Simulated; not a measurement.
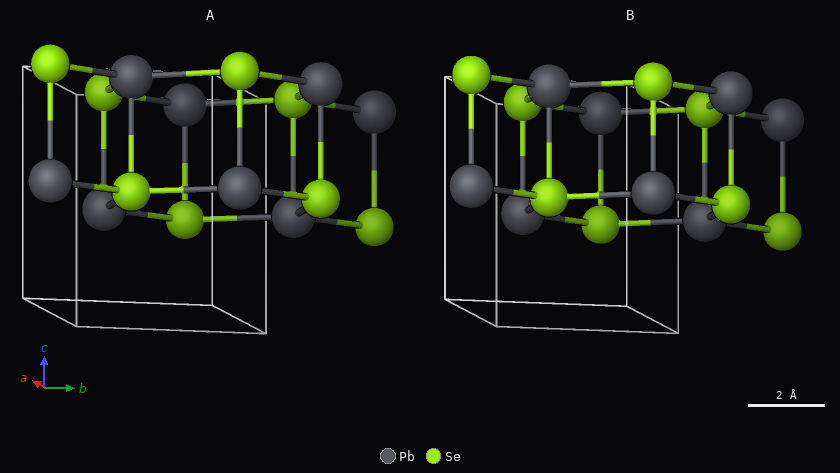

Two geometries of solid PbSe (built on the wurtzite type) at its r2SCAN-relaxed geometry: one is the relaxed structure, the other was perturbed away from it. Style: ball-and-stick. Shown: the cell of the calculation, repeated 2 × 2 × 1 with one cell outlined, from a free direction.

Theory: DFT, r2SCAN, plane waves, PAW. (plane-wave cutoff 500 eV; k-point mesh 6 × 6 × 4; occupations fixed; no spin polarisation)

Q: Which is the distorted one, and what does the distortion cost?

A: Structure B is the perturbed one. All lengths are scaled by −4.0 % (volume −11.5 %). The atoms were relaxed with r2SCAN under that strain, and this is a single point on that geometry. The energy rises by 72.6 meV per atom. Pressure: 0.0 GPa before, 6.3 GPa after. The principal stresses (compression positive) are 6.6 GPa along c and 6.1 GPa across it. The forces stay under 0.01 eV/Å. The band gap: 1.48 eV before, 1.25 eV after. Near-neighbour distances before and after: Pb–Se 3.137 → 2.983 Å, Pb–Se 2.987 → 2.868 Å, Pb–Se 3.078 → 2.983 Å. The space group (tolerance 0.01 Å) goes from P6_3mc (No. 186) to P6_3/mmc (No. 194).

Cost: two timed runs behind this (r2SCAN single point; inputs of 4 atoms) needed 11 s of wall time each, on 4 threads of Intel Xeon at 2.5 GHz (Skylake/Cascade Lake). Launch command: `dft run input.yaml --threads 4 --pin off --max-ram 4608MiB --backend cpu --events-out ev --progress --plain --runs-dir out`. The hosts were shared, so the times are rough. The program was a development build.
